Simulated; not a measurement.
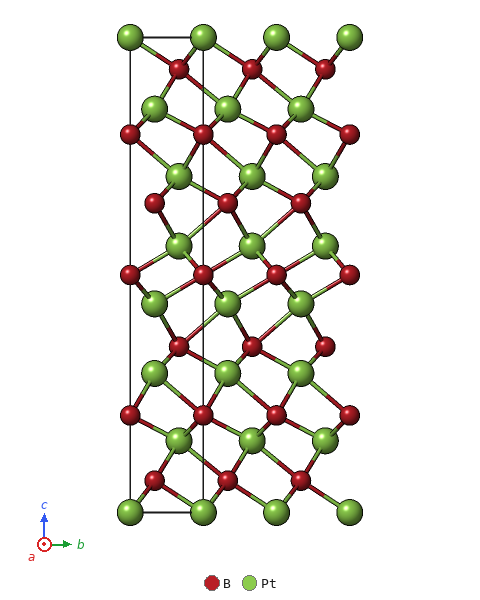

Projection along an edge of the hexagonal mesh, stacking direction c upwards. Every atom sits on one of the three columns of the mesh; call them A, B, C in the order in which they first turn up. The sequence starts with the first layer at or above the cell's origin.

BPt. Coordinates: the end point of a relaxation with DFT PBE, scalar-relativistic, plane waves, PAW; the starting structure was generated, so it need not be a known form of this composition.

### Give the sequence of layers in one repeat, with element and column.

Pt(A) – B(B) – Pt(C) – B(A) – Pt(B) – B(C) – Pt(B) – B(A) – Pt(C) – B(B) – Pt(C) – B(A) – Pt(B) – B(C) (14 layers in 18.27 Å).

### How are the B layers alone stacked?

B layers alone: BACABAC, a mixed type, (cccchch) in Jagodzinski's notation.

### Which positions between or in the B layers do the other atoms fill?

Pt: seven octahedral sites in each hexagonal cell.

Heights of the layers:

```csv
layer,atoms (column),height (Å),to next (Å)
1,Pt(A),0.00,1.22
2,B(B),1.22,1.53
3,Pt(C),2.76,0.98
4,B(A),3.73,1.61
5,Pt(B),5.35,1.03
6,B(C),6.38,1.65
7,Pt(B),8.03,1.11
8,B(A),9.14,1.11
9,Pt(C),10.25,1.65
10,B(B),11.90,1.03
11,Pt(C),12.93,1.61
12,B(A),14.54,0.98
13,Pt(B),15.52,1.53
14,B(C),17.05,1.22
```

Timing: the PBE cell relaxation behind this (14 atoms in its input) took 4.9 min on one thread of Intel Xeon 6975P-C (Granite Rapids). Launch command: `dft run input.yaml --threads 1 --pin off --max-ram 2560MiB --backend cpu --events-out ev --progress --plain --runs-dir out`. The host was shared with other jobs. The program was a development build.
